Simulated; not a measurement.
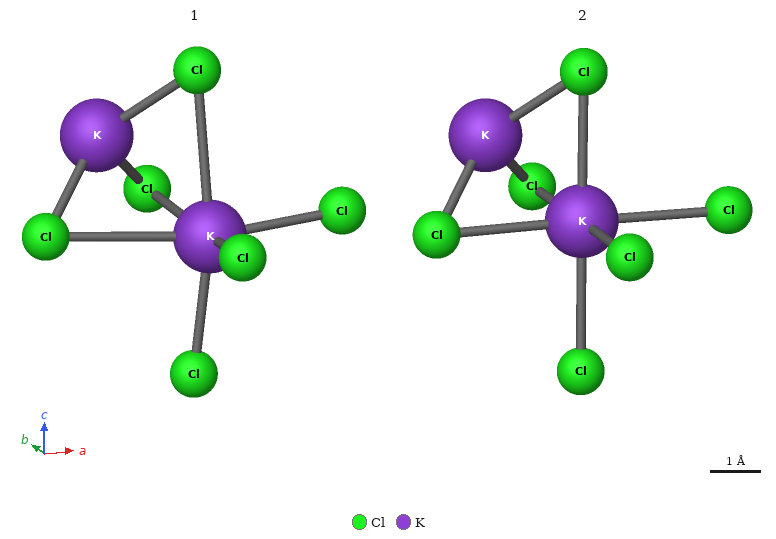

Two geometries of a defect cell of composition Cl₃₂K₃₃ (cell charge +1), drawn at one scale. One is the start of a relaxation, the other its converged end. A ball-and-stick model of the atoms within 4.2 Å of the atom that moves most (axes of the cell of the calculation (origin shifted)), seen slightly off an axis.

The calculation used DFT, PBEsol, PAW, plane waves. Set-up: plane-wave cutoff 420 eV; k-point mesh 1 × 1 × 1; mesh shifted by (0.25, 0.25, 0.25); no spin polarisation; atoms relaxed in a fixed cell; force threshold 0.03 eV/Å; at most 80 steps.

Q: Which geometry has the lower energy?

A: Structure 1 is the relaxed one. Over 3 geometry steps the energy falls by 1.333 eV per cell of the calculation. Largest force component: 1 eV/Å at the start, 0.0054 eV/Å at the end. The largest move is that of a K atom, 0.46 Å along [1 −1 −1]. Largest moves by element: K 0.46 Å, Cl 0.13 Å. The cell stays as it was. Near-neighbour distances that change, for instance: K–K 2.677 → 3.155 Å, Cl–K 3.099 → 3.450 Å, Cl–K 3.120 → 3.452 Å, Cl–K 3.135 → 2.933 Å. Among the angles between lasting bonds that change: Cl–K–Cl 179.6° → 168.0°, Cl–K–Cl 179.1° → 167.9°, Cl–K–Cl 89.6° → 99.6°.

Limits of the set-up: the cell is charged, on a uniform background, and energies carry no finite-size correction.

Timing: the PBEsol relaxation behind this (65 atoms in its input) took 4.2 s on one NVIDIA GB200 GPU, with 8 threads of Arm Neoverse V2. Launch command: `dft run in.yaml --threads 8 --pin off --max-ram 118750MiB --runs-dir r --events-out ev --progress --plain --backend cuda --devices 0, --max-vram 170GiB`. The host was shared, and the program was a development build.
